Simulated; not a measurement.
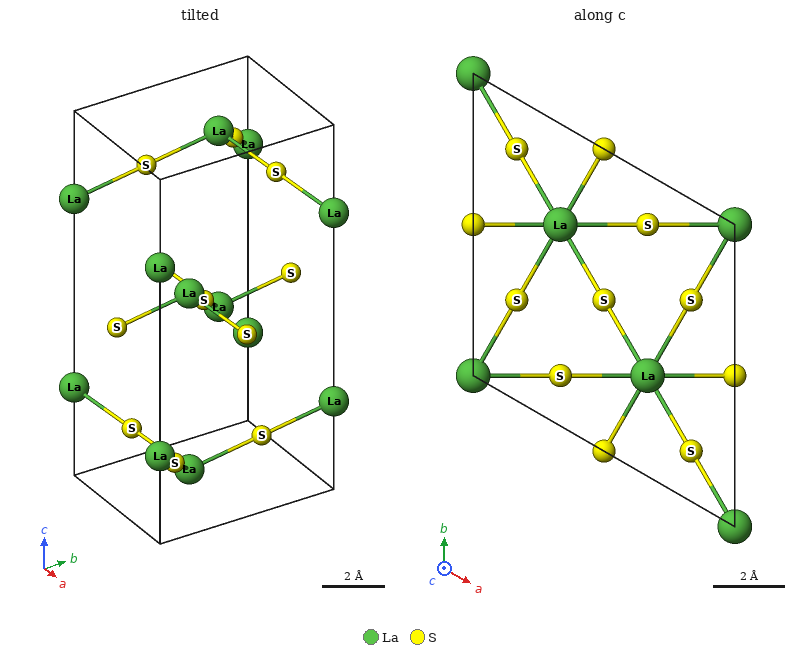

A ball-and-stick rendering, viewed slightly off an axis and along the c axis. One conventional unit cell is outlined, and atoms on its boundary appear in each equivalent place.

La2S3, space group R-3m (No. 166), a = 8.56 Å, b = 8.56 Å, c = 12.26 Å, α = 90.00°, β = 90.00°, γ = 120.00°.

All computed values are from DFT PBE, scalar-relativistic, plane waves, PAW. Settings: E_cut = 420 eV, k-points about 0.17 Å⁻¹ apart, Gaussian smearing of 0.02 eV, no spin polarisation.

Is it conducting or gapped at this level?

Answer. A semiconductor at this level, with a gap of 2.08 eV on the k-mesh (the true edges may lie between mesh points, so the gap can be somewhat smaller).

Starting structure: a structure type filled with these elements by a generator (whether the compound takes this form wasn't checked). What is shown is the relaxed result from the program, DFT PBE, scalar-relativistic, plane waves, PAW.

Timing: the PBE cell relaxation behind this (5 atoms in its input) took 31 s of wall time on one thread of Arm Neoverse V2, with a peak memory of 0.53 GiB. The host was shared with other jobs. The program was a development build.
